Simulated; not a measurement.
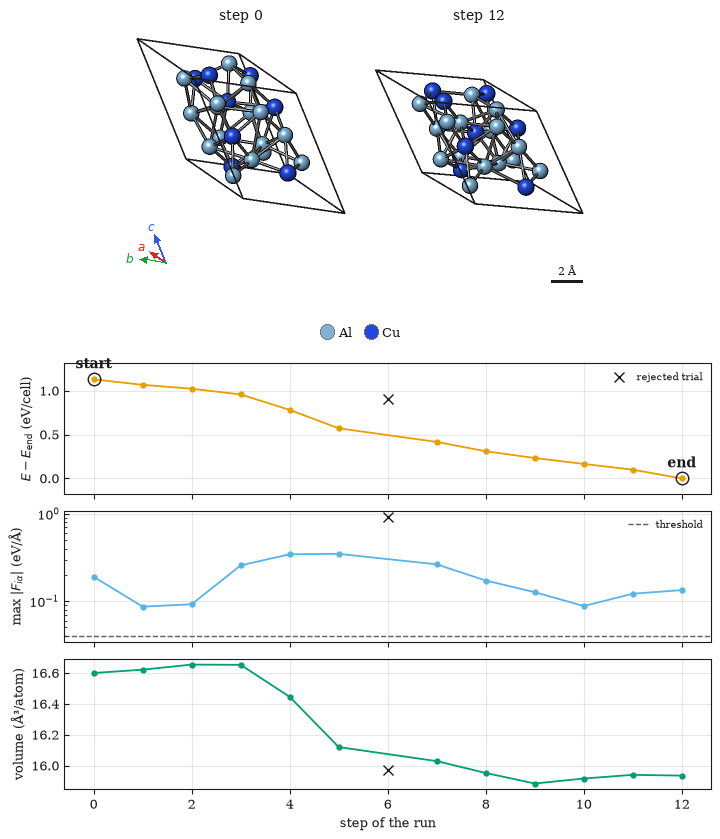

First and last geometry of a relaxation of solid Al$_{2}$Cu (a generated structure, set up in P1) (coarse preliminary run), with the history of the run. A ball-and-stick model of the cell of the calculation, reduced to other axes, seen from a free direction. Lengths and directions refer to the drawn axes.

Case: Al and Cu exchanged on 5 pairs of sites drawn at random in a supercell of the crystal, relaxed further on a centred mesh.

Method: DFT PBE, scalar-relativistic, plane waves, PAW.

Input
```yaml
crystal:
  lattice:
    - [-3.9215780602, -3.8704937162, 6.4743018056]
    - [-3.8408809158, 3.8767830474, -6.4127864975]
    - [3.9278673914, -4.0301204462, -6.5827393216]
  atoms:
    - { symbol: Al, position: [0.2767913142, 0.3316662225, 0.0780435883] }
    - { symbol: Al, position: [0.7754392156, 0.431507272, 0.1602215722] }
    - { symbol: Al, position: [0.2490522362, 0.8632416689, 0.1712116283] }
    - { symbol: Al, position: [0.7409317295, 0.8555523978, 0.1321592734] }
    - { symbol: Cu, position: [0.2081437058, 0.322586896, 0.5356969315] }
    - { symbol: Cu, position: [0.7689948145, 0.3809671399, 0.6344119964] }
    - { symbol: Al, position: [0.2559954487, 0.9212769932, 0.6787716191] }
    - { symbol: Al, position: [0.6837794577, 0.8550055085, 0.5910655142] }
    - { symbol: Al, position: [0.3005651987, 0.1595583677, 0.3981169065] }
    - { symbol: Al, position: [0.7262200115, 0.0828066697, 0.3042888148] }
    - { symbol: Cu, position: [0.2301646758, 0.6185834643, 0.3739624268] }
    - { symbol: Al, position: [0.7543568537, 0.6055701239, 0.4046138177] }
    - { symbol: Cu, position: [0.2900868361, 0.1380310959, 0.8897246855] }
    - { symbol: Al, position: [0.7178817249, 0.0972706104, 0.8001810671] }
    - { symbol: Al, position: [0.2145246287, 0.6201790098, 0.9001411626] }
    - { symbol: Cu, position: [0.7858265679, 0.6986885247, 0.9525308625] }
    - { symbol: Cu, position: [0.5398102119, 0.2336113258, 0.2811218924] }
    - { symbol: Al, position: [0.0124828553, 0.290899565, 0.1783443293] }
    - { symbol: Cu, position: [0.4689424397, 0.6966670935, 0.2477607582] }
    - { symbol: Cu, position: [0.0479496895, 0.7906478487, 0.3291497915] }
    - { symbol: Al, position: [0.5792985149, 0.3458346758, 0.7860086434] }
    - { symbol: Al, position: [0.0144852824, 0.264940543, 0.6862487092] }
    - { symbol: Al, position: [0.4037075796, 0.671213581, 0.7200176915] }
    - { symbol: Al, position: [0.9492084295, 0.7373882522, 0.7797035791] }
  symmetry: { detect: false }
basis:
  ecutwfc: 420
kpoints:
  mp_grid: { grid: [4, 3, 3] }
hamiltonian:
  xc: pbe
scf:
  occupations: { method: gaussian, width: 0.1 }
  lower_state_search: "off"
output:
  forces: true
  stress: true
  eigenvalues: true
relax:
  adjacent_minimum: "off"
  f_tol: 0.04
  max_steps: 25
  cell: { stress_tol: 0.3 }
```

Run as
```bash
dft run input.yaml --threads 4 --pin off --max-ram 9216MiB --backend cpu --events-out ev --progress --plain --runs-dir out
```

Question: What do the curves and the structures tell?

Answer: The run was cut off at its time limit before the relaxation converged, so the last structure is only a point on the way. The largest move relative to the cell is that of Cu5, 0.93 Å roughly along [−2 −1 −3]. Largest moves by element: Cu 0.93 Å, Al 0.75 Å. The drawn cell changes as follows: a 7.763 → 7.725 Å (−0.5 %), b 7.901 → 8.533 Å (+8.0 %), c 8.421 → 7.304 Å (−13.3 %), α 63.2° → 63.4°, β 63.2° → 69.3°, γ 89.9° → 95.9°; the volume changes by −4.0 %. Among the contacts that change: Cu5–Cu20 4.216 → 2.638 Å, Al9–Cu11 4.260 → 2.775 Å, Al7–Cu11 3.784 → 2.478 Å, Cu5–Cu11 2.621 → 3.904 Å. New near contacts form, among them: Al7–Cu11 (3.78 → 2.48 Å), Cu5–Al7 (3.58 → 2.50 Å), Cu5–Cu20 (4.22 → 2.64 Å). Near contacts open, among them: Cu5–Cu11 (2.62 → 3.90 Å). Bond angles that change, for instance: Al8–Al14–Al21 146.3° → 104.7°, Cu6–Al14–Al8 102.5° → 66.6°, Cu6–Al14–Al18 102.6° → 129.0°. The space group stays P1 (No. 1). Over 11 accepted moves (12 points after the start) the energy falls by 1.131 eV per cell of the calculation. Largest force component: 0.19 eV/Å at the start, 0.13 eV/Å at the end. Pressure: 0.32 GPa at the start and −0.02 GPa at the end. The line search rejected the trial step at point 6 of the run, counted from 0. Cost: 12 min on 4 threads of Arm Neoverse V1, on a shared host, peak memory 1.8 GiB.
